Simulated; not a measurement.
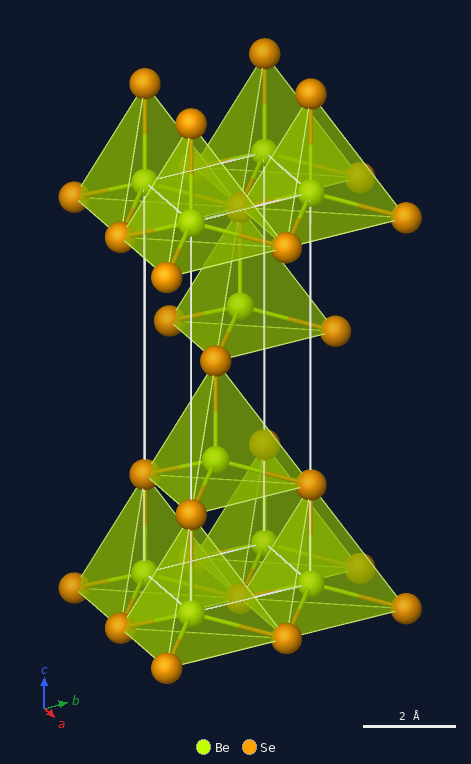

Shown here is a polyhedral view of the crystal, taken slightly off an axis. Atoms at the boundary of the conventional unit cell (the box) are drawn once for each face, edge or corner they touch. Some atoms of the next cells are drawn as well.

BeSe, space group R3m (No. 160), a = 3.760 Å, b = 3.760 Å, c = 8.844 Å, α = 90.00°, β = 90.00°, γ = 120.00°. The structure comes from a structure type filled with these elements by a generator (whether the compound takes this form wasn't checked). The cell was then strained or its atoms displaced on purpose. An electronic-structure calculation with the program was run on it.

This one geometry was computed with an electronic-structure code (DFT, plane waves, PAW) at four levels of theory: r2SCAN with spin-orbit coupling, HSE06, r2SCAN and PBE. It was relaxed with r2SCAN and then strained.

How does the band gap change with the level of theory?

Answer. PBE: a gap of 2.58 eV, indirect; r2SCAN with spin-orbit coupling: a gap of 2.95 eV, indirect; r2SCAN: a gap of 3.03 eV, indirect; HSE06: a gap of 3.41 eV, indirect.

Collect the results in a table.

Answer.
| level | cutoff (eV) | k-mesh of the run's cell | gap (eV) | pressure (GPa) |
| --- | --- | --- | --- | --- |
| r2SCAN with spin-orbit coupling | 500 | 8×8×8 | 2.95 | -3.4 |
| HSE06 | 420 | 6×6×6 | 3.41 | -4.0 |
| r2SCAN | 500 | 8×8×8 | 3.03 | -3.4 |
| PBE | 420 | 8×8×8 | 2.58 | -2.6 |

Gaps are taken on the k-mesh, the band path or extra points of each run.

Time and hardware: 4 timed runs behind this (inputs of 2 atoms) needed 1.3 to 15 s of wall time each, on 2 threads of AMD EPYC 7R13 (Zen 3), plus one NVIDIA H100 GPU for 2 of the runs. For example: PBE single point, 1.3 s on 2 threads; r2SCAN single point, 2.6 s on 2 threads; HSE06 single point, 15 s on one NVIDIA H100 GPU, with 2 threads. Each time covers all that its run computed. The hosts were shared with other jobs. The program was a development build.
